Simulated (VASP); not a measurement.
SrO (2 atoms in the cell), run with VASP.

INCAR
```
ENCUT = 520.000000
SIGMA = 0.020000
EDIFF = 1.00e-07
GGA = PE
PREC = Accurate
IBRION = -1
ISIF = 2
ISMEAR = -1
NBANDS = 15
NSW = 0
LASPH = .TRUE.
LCHARG = .FALSE.
LWAVE = .FALSE.
LREAL = .FALSE.
NELM = 88
LDAU = .TRUE.
LDAUTYPE = 2
LDAUL = 2 2 2
LDAUU = 4 4 4
```

KPOINTS
```
KPOINTS created by Atomic Simulation Environment
0
Gamma
8 8 8
0 0 0
```

POSCAR
```
Sr O
 1.0000000000000000
     0.0000000000000000    2.6572890956999999    2.5411939410000000
     2.6572890956999999    0.0000000000000000    2.5411939410000000
     2.6572890956999999    2.6572890956999999    0.0000000000000000
 Sr  O
   1   1
Cartesian
  0.0000000000000000  0.0000000000000000  0.0000000000000000
  2.6572890956999999  2.6572890956999999  2.5411939410000004
```

> What does the convergence history look like?

It converged, after 15 steps. The energy change falls unevenly and jumps up by a factor of two or more twice on the way down, most sharply at step 6 (by about 3 orders of magnitude). The jump at step 6 comes where the charge density, held fixed for the first 5 steps, starts to be updated. The input holds a fault (wrong count of Hubbard values). The SCF closed all the same, which doesn't make the results meaningful for the real system.

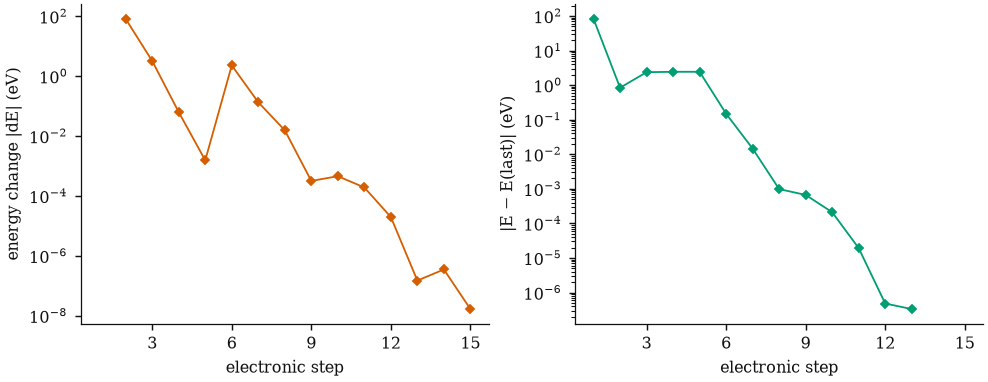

Electronic steps of a calculation: energy change |dE|, distance of the free energy from its last value. Energy differences below 3 × 10⁻⁸ eV aren't drawn.

The VASP run behind this (2 atoms in its input) needed 32 s of wall time on one MPI rank of Intel Xeon Platinum 8488C. Command: `mpirun -np 1 vasp_std`. The host was shared with other jobs.
